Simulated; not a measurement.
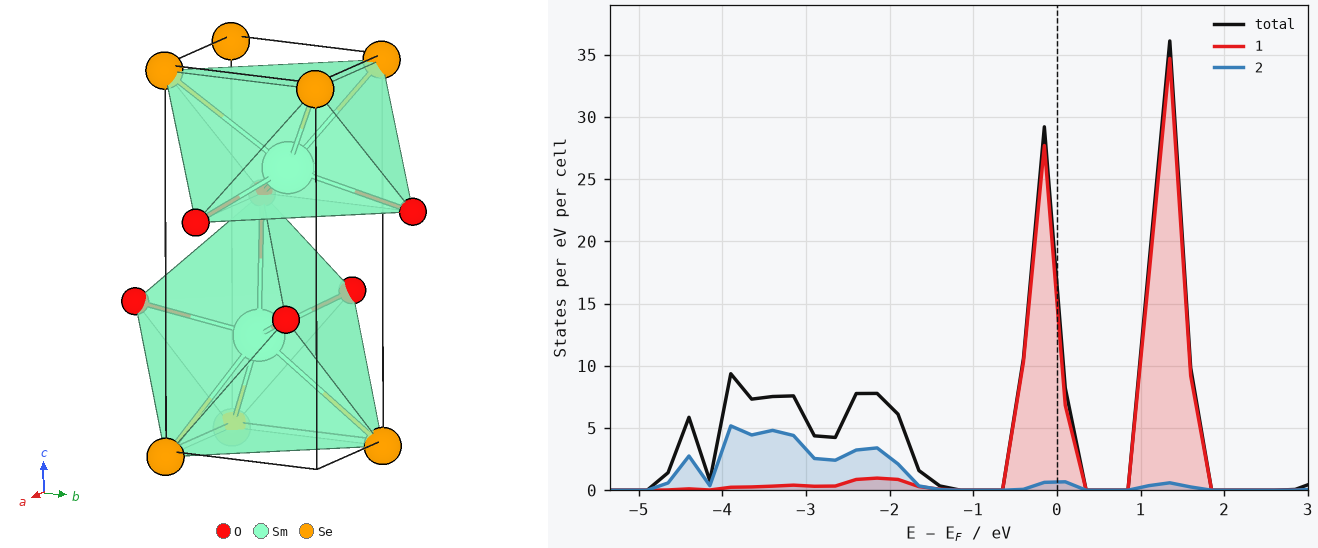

Density of states, beside the structure. Energies are counted from the Fermi level. The partial curves are projected on Löwdin-orthogonalised atomic shells.

Structure: Sm₂SeO₂, space group P1 (No. 1), 5 atoms in the cell.

Level of theory: DFT with r2SCAN, PAW plane waves, no spin polarisation, 5×5×3 k mesh, Gaussian smearing of 0.2 eV.

Q: The numbered curves are projections. Which is which? The candidates: O 2p, Sm 4f.

A: 1 is Sm 4f; 2 is O 2p.

Q: What is the density of states at the Fermi level?

A: It is a metal. The density of states at the Fermi level isn't well fixed here: it changes fast, and within 0.3 eV it runs from 1.6 to 29 per eV and cell.

The open f shell carries no moment in this run, so this isn't likely the ground state. The structure was built from a prototype or by substitution, so it need not be a known phase. The atoms aren't at rest in this cell (largest force 2.9 eV/Å), so the relaxed material can differ. Spin-orbit coupling is left out, which matters for Sm.

Time and hardware: the run behind this (5 atoms in its input) needed 2.6 min (wall time) on one thread (processor not recorded). The program was a development build.
